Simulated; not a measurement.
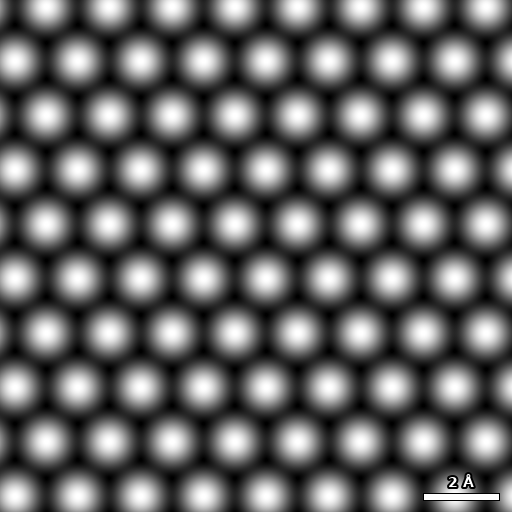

Z-contrast image of a crystal. Simulation: incoherent imaging, intensity Z^1.7 per atom, probe width 0.86 Å, thin sample. The probe carries 15 % of its weight in a tail 2.5 times as wide. The display is stretched by a gamma of 0.65; percentages refer to the linear signal.

> What two-dimensional lattice does the image show, and how large is its cell?

The pattern repeats on a hexagonal net with a repeat of 1.7 Å.

> Which plane group does this projection have?

p6mm: sixfold points with mirror lines through them.

> How many columns does the smallest repeating cell hold, and how many levels of brightness?

1 column in the primitive cell of 2.6 Å², all of one brightness.

The crystal is CuO (Fm-3m, No. 225) seen along [111]. Model: coordinates from a relaxation (final pressure about 4.9 GPa) with DFT, PAW plane waves, pbe; the starting structure was generated, so it need not be a known form of this composition.

The run behind this (2 atoms in its input) needed 5.3 s of wall time on 2 threads of Intel Xeon 6975P-C (Granite Rapids), with a peak memory of 0.33 GiB. The host was shared with other jobs. The program was a development build.
